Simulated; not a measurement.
Ru (Fm-3m, No. 225): coordinates from a relaxation with DFT PBE, scalar-relativistic, plane waves, PAW; the starting structure was generated, so it need not be a known form of this composition.

```cif
data_structure
_symmetry_space_group_name_H-M 'Fm-3m'
_symmetry_Int_Tables_number 225
_cell_length_a 3.8103
_cell_length_b 3.8103
_cell_length_c 3.8103
_cell_angle_alpha 90.000
_cell_angle_beta 90.000
_cell_angle_gamma 90.000
_cell_volume 55.32
loop_
_atom_site_label
_atom_site_type_symbol
_atom_site_symmetry_multiplicity
_atom_site_Wyckoff_symbol
_atom_site_fract_x
_atom_site_fract_y
_atom_site_fract_z
_atom_site_occupancy
Ru1 Ru 4 a 0.00000 0.00000 0.00000 1
```

**What will a dark-field STEM-like image along [001] show? The image is simulated as a sum over atoms of Z^1.7, blurred by a 0.86 Å probe (no channelling). The probe carries 15 % of its weight in a tail 2.5 times as wide. The display is stretched by a gamma of 0.65; percentages refer to the linear signal. Shot noise was added.**

The columns repeat on a square net with a repeat of 1.91 Å (plane group p4mm). All columns are alike (Ru). The shortest distance between visible columns is 1.91 Å in projection. Along the beam the structure repeats every 3.81 Å (by the cell; the image doesn't show it).

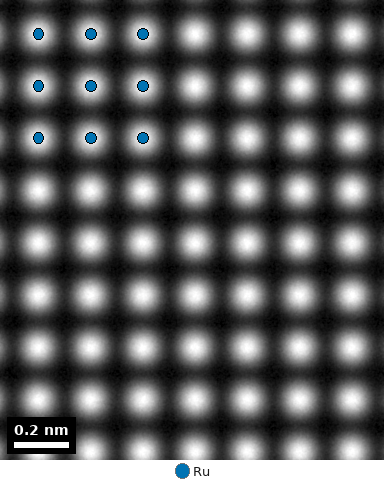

The simulated image, with the columns of the model marked in one corner.

Time and hardware: the PBE cell relaxation behind this needed 9.4 s of wall time on one thread (processor not recorded). The program was a development build.
